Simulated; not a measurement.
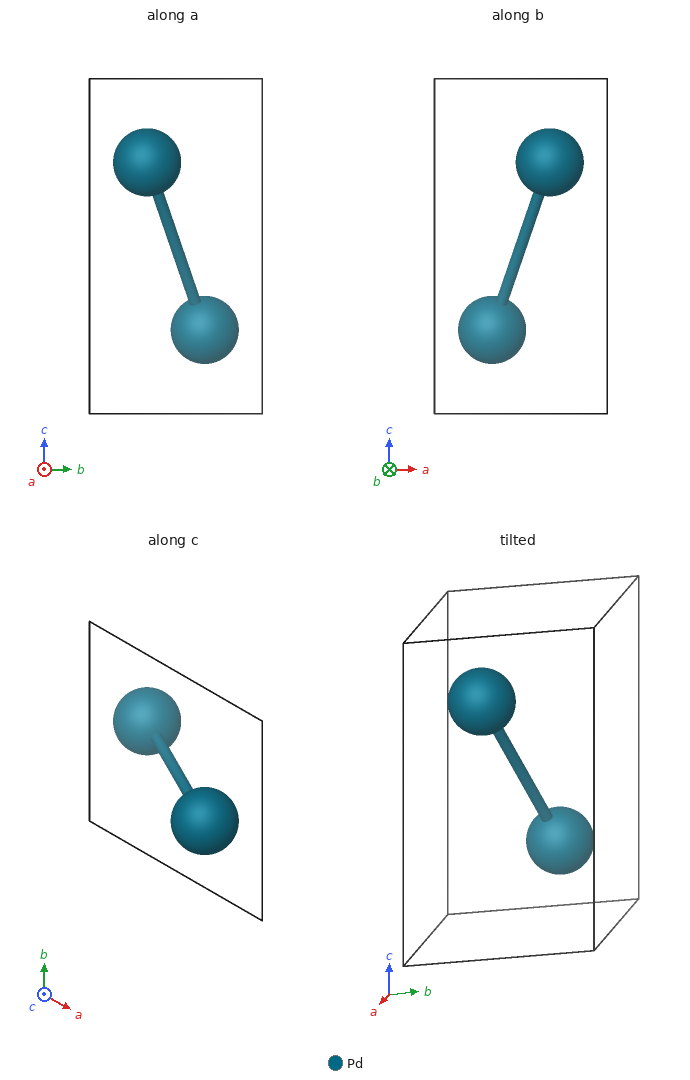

Shown here is a ball-and-stick view of the crystal, taken along the a axis, along the b axis, along the c axis and slightly off an axis. Lines trace the edges of the conventional unit cell.

Lattice parameters: a = 2.893 Å, b = 2.893 Å, c = 4.859 Å, α = 90.00°, β = 90.00°, γ = 120.00°.

Convert the drawing into a table of Wyckoff sites.

Answer. Space group P6_3/mmc (No. 194).
```
atom  site       x       y       z
  Pd    2c  0.3333  0.6667  0.2500
```

It goes back to a structure type filled with this element by a generator (whether the element takes this form wasn't checked). Earlier steps of the study may have refined or changed the cell and positions. A calculation with the program used it as input.

At this level of theory the cell isn't at rest (stretched, at -12 GPa), so its distances can differ from those at equilibrium, the more so the softer the solid.

Time and hardware: the revPBE equation of state behind this (2 atoms in its input) took 8.3 s of wall time on 2 threads (processor not recorded). The program was a development build.
